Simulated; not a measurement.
System: Ti.

Calculation: a formula put on the sites of a structure type, uncorrected energy per atom over the elements' standard states (H N O F Cl as gases), plane-wave PAW DFT, cell and atoms relaxed at 0 K and 0 GPa, spin start parallel or as listed, metals to 4 meV/atom. Level: PBE, no spin polarisation.

wave cutoff 420 eV.

The names give the starting types; a cell can relax into another structure.

Describe the result: the energy above the element's standard state of each starting structure type. The cases: F type; lonsdaleite type; beta-tungsten (A15); trigonal selenium type; C type; iodine type; alpha-gallium type.

The lowest is F type, at 0.036 eV/atom; the next, iodine type, is 0.022 eV/atom higher.

```tsv
starting structure type	energy above the element's standard state (eV/atom)	volume per atom (Å³)	final space group number
F type	0.036	17.44	166
lonsdaleite type	1.436	23.79	191
beta-tungsten (A15)	0.195	17.43	223
trigonal selenium type	0.111	17.25	229
C type	0.071	17.61	166
iodine type	0.058	17.38	225
alpha-gallium type	0.223	18.66	139
```

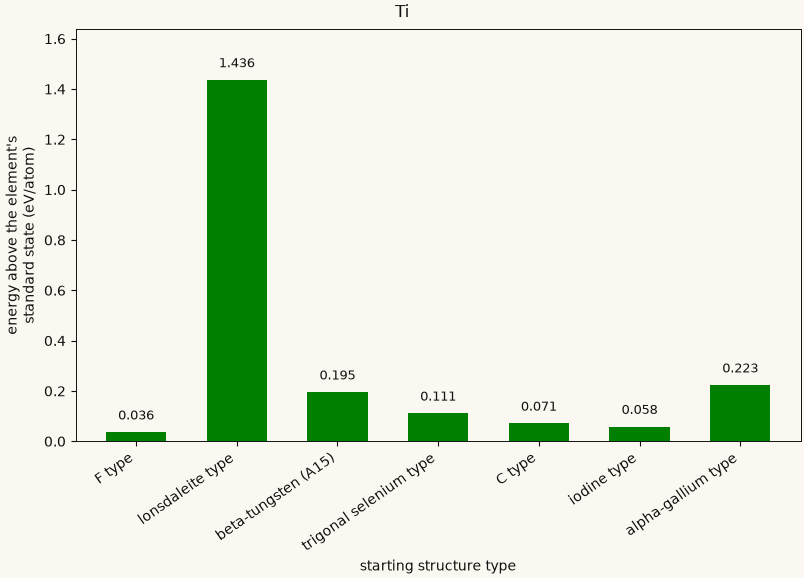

Time and hardware: 7 timed runs behind this (PBE cell relaxation) took 20 s to 5.5 min of wall time each (median 78 s), on one thread (processor not recorded). The program was a development build.
